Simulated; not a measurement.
In, as given below.

```cif
data_structure
_symmetry_space_group_name_H-M 'P 1'
_symmetry_Int_Tables_number 1
_cell_length_a 3.7643
_cell_length_b 3.7643
_cell_length_c 3.7643
_cell_angle_alpha 90.000
_cell_angle_beta 90.000
_cell_angle_gamma 90.000
_cell_volume 53.34
loop_
_atom_site_label
_atom_site_type_symbol
_atom_site_fract_x
_atom_site_fract_y
_atom_site_fract_z
_atom_site_occupancy
In1 In 0.00000 0.00000 0.00000 1
In2 In 0.50000 0.50000 0.50000 1
```

It is based on the geometry relaxed with DFT, r2SCAN, plane waves (500 eV) with PAW, scalar-relativistic; the starting structure was generated, so it need not be a known form of this composition.

### Predict the first 2 clear peaks of the X-ray G(r) with σ = 0.10 Å, and name the atom pairs.

1. 3.26 Å: In–In at 3.26 Å
2. 3.76 Å: In–In at 3.76 Å

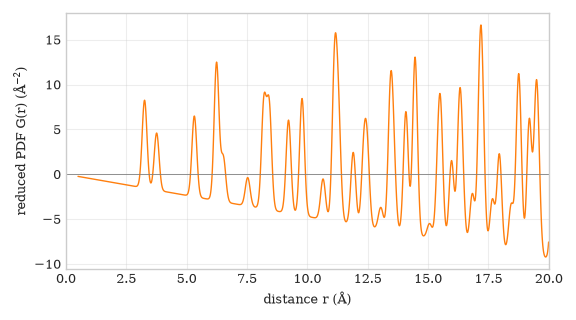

The curve is a calculated X-ray PDF: distances of the static structure, each pair weighted by the product of the atomic numbers (X-ray weights at Q = 0), broadened by Gaussians with σ = 0.10 Å. No termination ripples are included.

The r2SCAN relaxation behind this took 13 s (wall time) on one thread of Intel Xeon Platinum 8259CL (Skylake/Cascade Lake). Command: `dft run input.yaml --threads 1 --pin off --max-ram 3584MiB --backend cpu --events-out ev --progress --plain --runs-dir out`. The host was shared, and the program was a development build.
